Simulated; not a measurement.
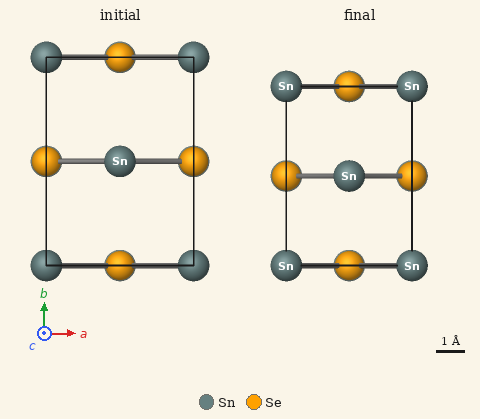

The structure of solid SnSe2 (a generated structure, set up in Fmm2) (coarse preliminary run) before (left) and after (right) a relaxation, at one scale.

Style: ball-and-stick. Shown: the conventional cell (4 times the calculation's cell), along the c axis. Lengths and directions refer to the drawn axes.

Computed with DFT PBE, scalar-relativistic, plane waves, PAW. Settings: plane-wave cutoff 420 eV; k-point mesh 4 × 4 × 4; occupations gaussian; smearing width 0.1 eV; no spin polarisation; cell and atoms relaxed; force threshold 0.04 eV/Å; at most 70 steps.

### What changed between the two?

The largest move relative to the cell is that of a Se atom, 0.43 Å along −c. By element the largest moves are Se 0.43 Å, Sn 0.39 Å. Cell: a 5.421 → 4.627 Å (−14.6 %), b 7.668 → 6.595 Å (−14.0 %), c 9.311 → 10.009 Å (+7.5 %). Volume −21.1 %. Some distances before and after: Se–Sn 2.209 → 3.200 Å, Se–Sn 3.651 → 2.934 Å, Se–Se 2.843 → 2.703 Å, Se–Sn 3.305 → 3.201 Å. Bond angles that change, for instance: Se–Se–Se 144.8° → 117.8°, Sn–Se–Sn 127.0° → 104.1°, Se–Sn–Se 127.0° → 104.1°. The space group (tolerance 0.01 Å) goes from Fmm2 (No. 42) to Fmmm (No. 69). After 8 accepted moves (10 points after the start) the energy has fallen by 523 meV per atom. The largest force component goes from 5.5 to 0.0025 eV/Å. The pressure goes from 7.22 to −0.02 GPa. The line search rejected the trial step at point 6 of the run, counted from 0. At 1 point the geometry stayed and the basis and grid were re-selected for the new cell (energy shift of 0.3 meV per atom at most each time).

Cost: a run of the PBE cell relaxation behind this (3 atoms in its input) took 58 s (wall time) on one thread of Arm Neoverse V2, with a peak memory of 0.4 GiB. Command: `dft run input.yaml --threads 1 --pin off --max-ram 2560MiB --backend cpu --events-out ev --progress --plain --runs-dir out`. The host was shared, so the time is rough. The program was a development build.
